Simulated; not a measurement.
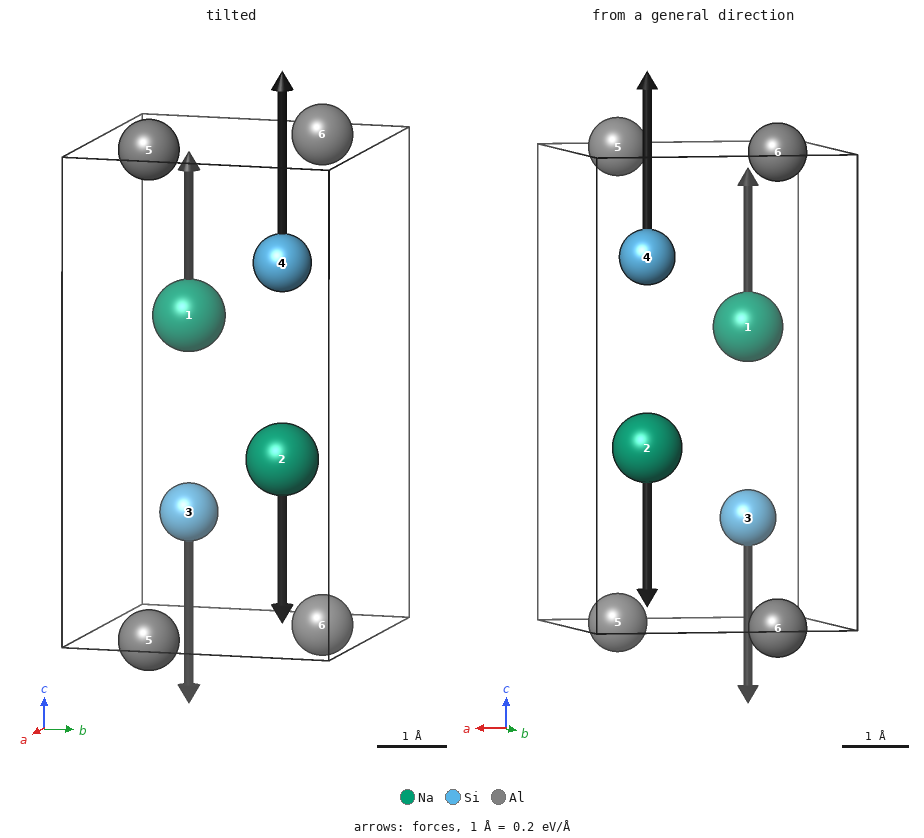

This spheres-only model is shown slightly off an axis and from a general direction. The frame is the simulation cell; atoms at its boundary are shown with their periodic copies. The arrows are the computed forces on the atoms.

System: NaAlSi. All computed values are from DFT, PAW plane waves, PBE. Settings: a basis cut at 420 eV, an 8×8×5 k-point grid, Fermi-Dirac smearing of 0.1 eV, no spin polarisation.

**Could this be the end point of a relaxation?**

No. The atoms still feel forces of up to about 0.49 eV/Å, far above a usual threshold of 0.01 to 0.03 eV/Å.

**On which atom is the force largest?**

Si3 and Si4, about 0.49 eV/Å.

Where the cell comes from: a generated cell, made by putting these elements into a known structure type (the compound may or may not exist in this form). No relaxation was applied. It was the input of a calculation with the program.

Timing: the run behind this (6 atoms in its input) took 65 s (wall time) on one thread (processor not recorded). The program was a development build.
